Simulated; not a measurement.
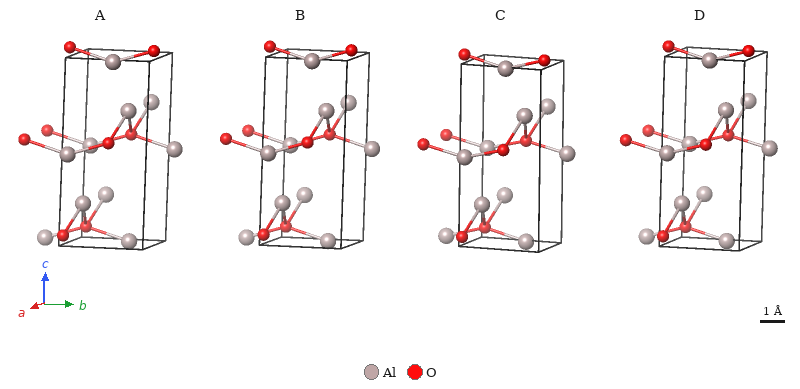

4 geometries from one relaxation of a crystal of Al2O (a generated structure, set up in P1) (coarse preliminary run), in shuffled order. A ball-and-stick model of the cell of the calculation, seen slightly off an axis.

Computed with DFT PBE, scalar-relativistic, plane waves, PAW. Settings: plane-wave cutoff 420 eV; k-point mesh 6 × 6 × 2; occupations gaussian; smearing width 0.1 eV; no spin polarisation; cell and atoms relaxed; force threshold 0.04 eV/Å; at most 70 steps.

Question: Put them in the order of the run, from the start to the converged end.

Answer: C, D, A, B. They are steps 0, 1, 2, 7, at +43.0 meV per atom, +19.6 meV per atom, +14.4 meV per atom relative to the last. The largest move relative to the cell is that of an Al atom, 0.13 Å along [3 2 0]. By element the largest moves are Al 0.13 Å, O 0.12 Å. Cell: a 2.886 → 2.854 Å (−1.1 %), b 3.674 → 3.760 Å (+2.3 %), c 7.968 → 8.250 Å (+3.5 %), α 91.1° → 87.9°, β 92.3° → 90.1°, γ 90.7° → 90.0°. Volume +4.8 %. Near-neighbour distances that change, for instance: Al–O 2.113 → 1.912 Å, Al–O 1.929 → 2.023 Å, Al–O 1.978 → 1.912 Å, Al–O 1.848 → 1.911 Å. Among the angles between lasting bonds that change: Al–O–Al 151.6° → 147.2°, O–Al–O 151.6° → 147.2°, Al–O–Al 107.1° → 111.4°. The space group, which depends on the tolerance, stays P1 (No. 1). The energy falls by 43.0 meV per atom in 5 accepted moves (7 points after the start). The largest force component goes from 0.63 to 0.0059 eV/Å. Pressure: 4.22 GPa at the start and 0.05 GPa at the end. The SCF was repeated twice at an unchanged geometry on a basis and grid sized afresh for the cell, which shifted the energy by 2.5 meV per atom at most. The run took 53 s on 1 thread of Arm Neoverse V1, with other jobs on the host, peak memory 0.36 GiB.

Limits of the set-up: the k-point mesh may be coarse for a cell with partly filled bands.
